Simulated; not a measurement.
**Geometry relaxation, with input and output: Na3BiO3 (part 4 of 4)**

Continued. System: Na3BiO3 (R3m, 7 atoms in the cell). Method: DFT, PBEsol, plane waves, PAW, no spin polarisation; cutoff 420 eV, 6×6×6 k-mesh, Fermi–Dirac smearing of 0.03 eV. The structure was built on a prototype by a generator; it need not be a known phase.

Geometry of the input (Å; fractional positions):
```
3.9500  2.2806  2.0494
-3.9500  2.2806  2.0494
0.0000  -4.5611  2.0494
Na 0.5613  0.5613  0.1726
Na 0.5613  0.1726  0.5613
Na 0.1726  0.5613  0.5613
Bi 0.9926  0.9926  0.9926
O  0.5804  0.9656  0.9656
O  0.9656  0.9656  0.5804
O  0.9656  0.5804  0.9656
```

Trajectory as extended XYZ, continued:
```
7
Lattice="4.7609 2.7487 1.3461 -4.7609 2.7487 1.3461 0.0000 -5.4974 1.3461" Properties=species:S:1:pos:R:3:forces:R:3 step=24 energy=-18353.53335 pressure_GPa=0.00
Na    0.0000    2.9614    1.4899    0.0000  -0.0004   0.0003
Na    2.5646   -1.4807    1.4899   -0.0003   0.0002   0.0003
Na   -2.5646   -1.4807    1.4899    0.0003   0.0002   0.0003
Bi    0.0000    0.0000    4.4989    0.0000   0.0000   0.0001
O    -1.5647   -0.9034    3.4710   -0.0008  -0.0005  -0.0003
O     0.0000    1.8068    3.4710    0.0000   0.0009  -0.0003
O     1.5647   -0.9034    3.4710    0.0008  -0.0005  -0.0003
7
Lattice="4.7609 2.7487 1.3461 -4.7609 2.7487 1.3461 0.0000 -5.4974 1.3461" Properties=species:S:1:pos:R:3:forces:R:3 step=25 energy=-18353.74930 pressure_GPa=2.51
Na    0.0000    2.9614    1.4899    0.0000   0.0004  -0.0014
Na    2.5646   -1.4807    1.4899    0.0004  -0.0002  -0.0014
Na   -2.5646   -1.4807    1.4899   -0.0004  -0.0002  -0.0014
Bi    0.0000    0.0000    4.4989    0.0000   0.0000   0.0291
O    -1.5647   -0.9034    3.4710   -0.0123  -0.0071  -0.0084
O     0.0000    1.8068    3.4710    0.0000   0.0143  -0.0084
O     1.5647   -0.9034    3.4710    0.0123  -0.0071  -0.0084
7
Lattice="4.8988 2.8283 1.3013 -4.8988 2.8283 1.3013 0.0000 -5.6567 1.3013" Properties=species:S:1:pos:R:3:forces:R:3 step=26 energy=-18353.85206 pressure_GPa=1.97
Na    0.0000    3.0664    1.4437    0.0000  -0.0135  -0.0213
Na    2.6556   -1.5332    1.4437   -0.0117   0.0068  -0.0213
Na   -2.6556   -1.5332    1.4437    0.0117   0.0068  -0.0213
Bi    0.0000    0.0000    4.3745    0.0000   0.0000   0.2332
O    -1.5602   -0.9008    3.3436   -0.1626  -0.0939  -0.0564
O     0.0000    1.8015    3.3436    0.0000   0.1877  -0.0564
O     1.5602   -0.9008    3.3436    0.1626  -0.0939  -0.0564
7
Lattice="5.0959 2.9421 1.2368 -5.0959 2.9421 1.2368 0.0000 -5.8842 1.2368" Properties=species:S:1:pos:R:3:forces:R:3 step=27 energy=-18353.88971 pressure_GPa=0.39
Na    0.0000    3.2342    1.3709    0.0000  -0.1027  -0.0321
Na    2.8009   -1.6171    1.3709   -0.0889   0.0513  -0.0321
Na   -2.8009   -1.6171    1.3709    0.0889   0.0513  -0.0321
Bi    0.0000    0.0000    4.1964    0.0000   0.0000   0.2922
O    -1.5743   -0.9089    3.1664   -0.1529  -0.0883  -0.0653
O     0.0000    1.8179    3.1664    0.0000   0.1766  -0.0653
O     1.5743   -0.9089    3.1664    0.1529  -0.0883  -0.0653
7
Lattice="5.0528 2.9173 1.2644 -5.0528 2.9173 1.2644 0.0000 -5.8345 1.2644" Properties=species:S:1:pos:R:3:forces:R:3 step=28 energy=-18353.89754 pressure_GPa=-0.24
Na    0.0000    3.1774    1.4024    0.0000  -0.0080  -0.0087
Na    2.7517   -1.5887    1.4024   -0.0070   0.0040  -0.0087
Na   -2.7517   -1.5887    1.4024    0.0070   0.0040  -0.0087
Bi    0.0000    0.0000    4.2730    0.0000   0.0000  -0.0034
O    -1.5804   -0.9124    3.2418    0.0000   0.0000   0.0098
O     0.0000    1.8249    3.2418    0.0000   0.0000   0.0098
O     1.5804   -0.9124    3.2418    0.0000   0.0000   0.0098
7
Lattice="5.0583 2.9204 1.2525 -5.0583 2.9204 1.2525 0.0000 -5.8408 1.2525" Properties=species:S:1:pos:R:3:forces:R:3 step=29 energy=-18353.90066 pressure_GPa=0.02
Na    0.0000    3.1833    1.3824    0.0000   0.0027   0.0106
Na    2.7568   -1.5916    1.3824    0.0023  -0.0013   0.0106
Na   -2.7568   -1.5916    1.3824   -0.0023  -0.0013   0.0106
Bi    0.0000    0.0000    4.2497    0.0000   0.0000  -0.0300
O    -1.5788   -0.9115    3.2124    0.0011   0.0007  -0.0008
O     0.0000    1.8230    3.2124    0.0000  -0.0013  -0.0008
O     1.5788   -0.9115    3.2124   -0.0011   0.0007  -0.0008
7
Lattice="5.0607 2.9218 1.2528 -5.0607 2.9218 1.2528 0.0000 -5.8436 1.2528" Properties=species:S:1:pos:R:3:forces:R:3 step=30 energy=-18353.90042 pressure_GPa=0.04
Na    0.0000    3.1842    1.3860    0.0000  -0.0001  -0.0040
Na    2.7576   -1.5921    1.3860   -0.0001   0.0000  -0.0040
Na   -2.7576   -1.5921    1.3860    0.0001   0.0000  -0.0040
Bi    0.0000    0.0000    4.2440    0.0000   0.0000   0.0275
O    -1.5804   -0.9125    3.2122    0.0000   0.0000  -0.0052
O     0.0000    1.8249    3.2122    0.0000   0.0000  -0.0052
O     1.5804   -0.9125    3.2122    0.0000   0.0000  -0.0052
7
Lattice="5.0606 2.9217 1.2531 -5.0606 2.9217 1.2531 0.0000 -5.8435 1.2531" Properties=species:S:1:pos:R:3:forces:R:3 step=31 energy=-18353.90042 pressure_GPa=-0.00
Na    0.0000    3.1843    1.3857    0.0000   0.0004  -0.0004
Na    2.7577   -1.5921    1.3857    0.0003  -0.0002  -0.0004
Na   -2.7577   -1.5921    1.3857   -0.0003  -0.0002  -0.0004
Bi    0.0000    0.0000    4.2474    0.0000   0.0000  -0.0009
O    -1.5796   -0.9120    3.2128   -0.0002  -0.0001   0.0007
O     0.0000    1.8240    3.2128    0.0000   0.0002   0.0007
O     1.5796   -0.9120    3.2128    0.0002  -0.0001   0.0007
7
Lattice="5.0606 2.9217 1.2531 -5.0606 2.9217 1.2531 0.0000 -5.8435 1.2531" Properties=species:S:1:pos:R:3:forces:R:3 step=32 energy=-18353.94254 pressure_GPa=0.53
Na    0.0000    3.1843    1.3857    0.0000  -0.0004  -0.0008
Na    2.7577   -1.5921    1.3857   -0.0004   0.0002  -0.0008
Na   -2.7577   -1.5921    1.3857    0.0004   0.0002  -0.0008
Bi    0.0000    0.0000    4.2474    0.0000   0.0000   0.0076
O    -1.5796   -0.9120    3.2128   -0.0033  -0.0019  -0.0018
O     0.0000    1.8240    3.2128    0.0000   0.0038  -0.0018
O     1.5796   -0.9120    3.2128    0.0033  -0.0019  -0.0018
7
Lattice="5.1136 2.9523 1.2400 -5.1136 2.9523 1.2400 0.0000 -5.9047 1.2400" Properties=species:S:1:pos:R:3:forces:R:3 step=33 energy=-18353.94656 pressure_GPa=0.14
Na    0.0000    3.2181    1.3722    0.0000   0.0060  -0.0016
Na    2.7869   -1.6090    1.3722    0.0052  -0.0030  -0.0016
Na   -2.7869   -1.6090    1.3722   -0.0052  -0.0030  -0.0016
Bi    0.0000    0.0000    4.2101    0.0000   0.0000   0.0125
O    -1.5829   -0.9139    3.1756   -0.0113  -0.0065  -0.0025
O     0.0000    1.8277    3.1756    0.0000   0.0131  -0.0025
O     1.5829   -0.9139    3.1756    0.0113  -0.0065  -0.0025
7
Lattice="5.1228 2.9576 1.2383 -5.1228 2.9576 1.2383 0.0000 -5.9153 1.2383" Properties=species:S:1:pos:R:3:forces:R:3 step=34 energy=-18353.94611 pressure_GPa=0.00
Na    0.0000    3.2262    1.3701    0.0000  -0.0006  -0.0008
Na    2.7939   -1.6131    1.3701   -0.0005   0.0003  -0.0008
Na   -2.7939   -1.6131    1.3701    0.0005   0.0003  -0.0008
Bi    0.0000    0.0000    4.2053    0.0000   0.0000  -0.0034
O    -1.5847   -0.9149    3.1712    0.0026   0.0015   0.0020
O     0.0000    1.8299    3.1712    0.0000  -0.0030   0.0020
O     1.5847   -0.9149    3.1712   -0.0026   0.0015   0.0020
7
Lattice="5.1228 2.9576 1.2383 -5.1228 2.9576 1.2383 0.0000 -5.9153 1.2383" Properties=species:S:1:pos:R:3:forces:R:3 step=35 energy=-18353.95034 pressure_GPa=0.02
Na    0.0000    3.2262    1.3701    0.0000  -0.0006  -0.0008
Na    2.7939   -1.6131    1.3701   -0.0005   0.0003  -0.0008
Na   -2.7939   -1.6131    1.3701    0.0005   0.0003  -0.0008
Bi    0.0000    0.0000    4.2053    0.0000   0.0000  -0.0022
O    -1.5847   -0.9149    3.1712    0.0026   0.0015   0.0016
O     0.0000    1.8299    3.1712    0.0000  -0.0030   0.0016
O     1.5847   -0.9149    3.1712   -0.0026   0.0015   0.0016
7
Lattice="5.1292 2.9613 1.2360 -5.1292 2.9613 1.2360 0.0000 -5.9227 1.2360" Properties=species:S:1:pos:R:3:forces:R:3 step=36 energy=-18353.95026 pressure_GPa=0.01
Na    0.0000    3.2305    1.3672    0.0000  -0.0003   0.0002
Na    2.7977   -1.6153    1.3672   -0.0003   0.0002   0.0002
Na   -2.7977   -1.6153    1.3672    0.0003   0.0002   0.0002
Bi    0.0000    0.0000    4.1994    0.0000   0.0000   0.0043
O    -1.5847   -0.9150    3.1649   -0.0033  -0.0019  -0.0017
O     0.0000    1.8299    3.1649    0.0000   0.0038  -0.0017
O     1.5847   -0.9150    3.1649    0.0033  -0.0019  -0.0017
7
Lattice="5.1292 2.9613 1.2360 -5.1292 2.9613 1.2360 0.0000 -5.9227 1.2360" Properties=species:S:1:pos:R:3:forces:R:3 step=37 energy=-18353.95041 pressure_GPa=0.01
Na    0.0000    3.2305    1.3672    0.0000  -0.0003   0.0002
Na    2.7977   -1.6153    1.3672   -0.0003   0.0002   0.0002
Na   -2.7977   -1.6153    1.3672    0.0003   0.0002   0.0002
Bi    0.0000    0.0000    4.1994    0.0000   0.0000   0.0045
O    -1.5847   -0.9150    3.1649   -0.0033  -0.0019  -0.0017
O     0.0000    1.8299    3.1649    0.0000   0.0038  -0.0017
O     1.5847   -0.9150    3.1649    0.0033  -0.0019  -0.0017
```

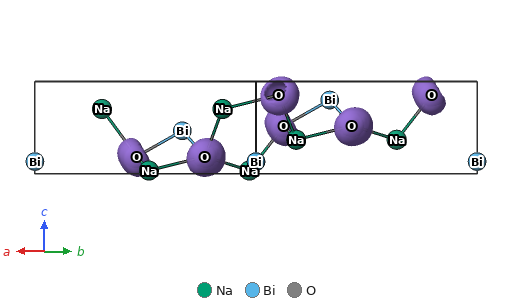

Fig. 1: Isosurface of the electron localisation function at 0.8 (purple), seen along [110]. Only the valence region is drawn (cores and ρ < 0.01 e/Å³ removed). Sticks mark near contacts. The outline is the cell set on symmetry axes. Along the contacts the grid gives the following. Bi–O (2.10 Å): the ELF peaks at about 0.75 in the valence shell of O, 0.6 Å from its nucleus, and drops to about 0.25 between the two atoms. Core electrons are frozen (PAW), so the fields are smoothed inside the atomic spheres.

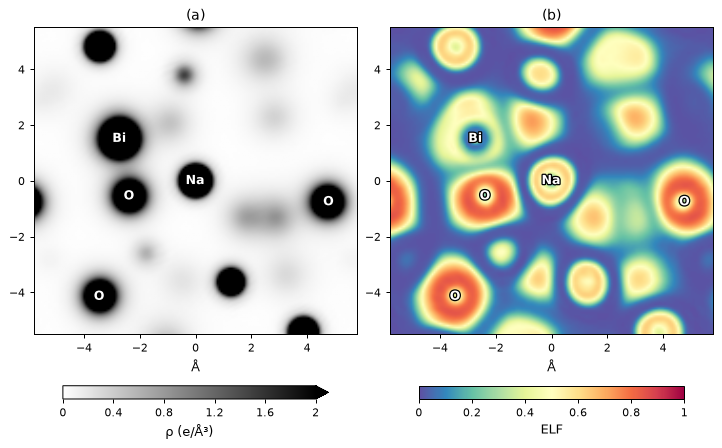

Fig. 2: (a) valence electron density; (b) electron localisation function on the (111) plane of the conventional cell. Bi–O (2.10 Å): ρ is about 0.74 e/Å³ halfway; the ELF peaks at about 0.75 in the valence shell of O, 0.6 Å from its nucleus, and drops to about 0.25 between the two atoms. Away from the nuclei the density in this plane falls to 0.01 e/Å³ at its lowest. The strong features right at Na and Bi lie inside the PAW spheres (semicore, d or f shells) and say nothing about bonding.

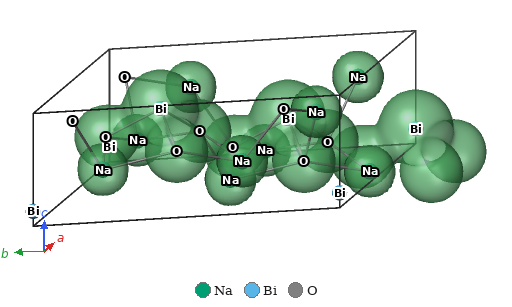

Fig. 3: Isosurface of the valence pseudo-density at 0.3 e/Å³ (green), seen at an oblique angle. Sticks mark near contacts. The outline is the cell set on symmetry axes. At this value the density breaks into separate islands; it holds about 85 % of the electrons treated as valence (semicore included). It is pinched off along the Na–O (2.28 Å), Na–O (2.37 Å) and Na–O (2.45 Å) contacts. On the grid the lowest density along these lines, outside the cores, is 0.73 e/Å³ (Bi–O, 2.10 Å), 0.17 e/Å³ (Na–O, 2.28 Å), 0.15 e/Å³ (Na–O, 2.37 Å) and 0.13 e/Å³ (Na–O, 2.45 Å).

Run time: the PBEsol relaxation behind this (7 atoms in its input) needed 2.4 min (wall time) on 4 threads of Intel Xeon Platinum 8259CL (Skylake/Cascade Lake), with a peak memory of 0.57 GiB. Launch command: `dft run input.yaml --threads 4 --pin off --max-ram 4608MiB --backend cpu --events-out ev --progress --plain --runs-dir out`. The host was shared, and the program was a development build.
